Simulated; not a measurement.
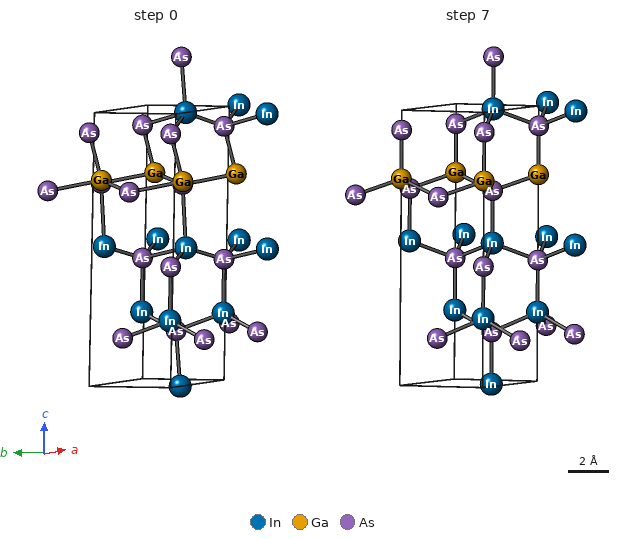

The structure of a crystal of In3GaAs4 (a generated structure, set up in P1) (coarse preliminary run) before (left) and after (right) a relaxation, at one scale.

Style: ball-and-stick. Shown: the cell of the calculation, from a free direction.

The calculation used an electronic-structure code, DFT PBE, scalar-relativistic, plane waves, PAW.

The input:
```yaml
crystal:
  lattice:
    - [4.2356875284, 0.0239004035, 0.0648718498]
    - [-2.0971453582, 3.6732632099, -0.0466416842]
    - [0.2138597417, -0.0540762525, 14.0315402299]
  atoms:
    - { symbol: In, position: [-0.003748523, 0.0228517838, 0.2443427885] }
    - { symbol: In, position: [0.6665088749, 0.317740936, 0.9851841551] }
    - { symbol: In, position: [0.6416970505, 0.265692257, 0.4919593994] }
    - { symbol: Ga, position: [0.0149806977, -0.0909064784, 0.7527926345] }
    - { symbol: As, position: [-0.0406450185, 0.0026059795, 0.4421366459] }
    - { symbol: As, position: [-0.0496564256, 0.0277151756, 0.9280795351] }
    - { symbol: As, position: [0.7364822734, 0.4283519944, 0.1855517741] }
    - { symbol: As, position: [0.7010477373, 0.3592816854, 0.7209520674] }
basis:
  ecutwfc: 420
kpoints:
  mp_grid: { grid: [6, 6, 2] }
hamiltonian:
  xc: pbe
scf:
  occupations: { method: gaussian, width: 0.2 }
  lower_state_search: "off"
output:
  forces: true
  stress: true
  eigenvalues: true
relax:
  adjacent_minimum: "off"
  f_tol: 0.025
  max_steps: 60
  cell: { stress_tol: 0.25 }
```

Launched with:
```bash
dft run input.yaml --threads 4 --pin off --max-ram 8192MiB --backend cpu --events-out ev --progress --plain --runs-dir out
```

Question: Summarise the run.

Answer: The energy falls by 523 meV per atom in 6 accepted moves (7 points after the start). The largest force component goes from 5.8 to 0.0034 eV/Å. Pressure: 8.19 GPa at the start and 0.00 GPa at the end. The SCF was repeated once at an unchanged geometry on a basis and grid sized afresh for the cell, which shifted the energy by 0.2 meV per atom at most. Ga4 moves most relative to the cell: 0.43 Å roughly along +b. Largest moves by element: Ga 0.43 Å, As 0.37 Å, In 0.33 Å. The drawn cell changes as follows: a 4.236 → 4.291 Å (+1.3 %), b 4.230 → 4.291 Å (+1.5 %), c 14.033 → 14.128 Å (+0.7 %), α 91.3° → 90.0°, β 88.3° → 90.0°, γ 119.4° → 120.0°; the volume changes by +2.9 %. Some distances before and after: In3–As8 3.231 → 2.688 Å, Ga4–As8 2.081 → 2.589 Å, In2–As6 2.223 → 2.651 Å, In1–As7 2.337 → 2.651 Å. Among the angles between lasting bonds that change: As6–Ga4–As8 85.2° → 106.8°, Ga4–As8–Ga4 131.0° → 111.9°, As8–Ga4–As8 131.0° → 111.9°. The space group (tolerance 0.01 Å) goes from P1 (No. 1) to P3m1 (No. 156).

Run time: the PBE cell relaxation behind this (8 atoms in its input) took 53 s (wall time) on 4 threads of Intel Xeon 6975P-C (Granite Rapids), with a peak memory of 1 GiB. The host was shared, so the time is rough. The program was a development build.
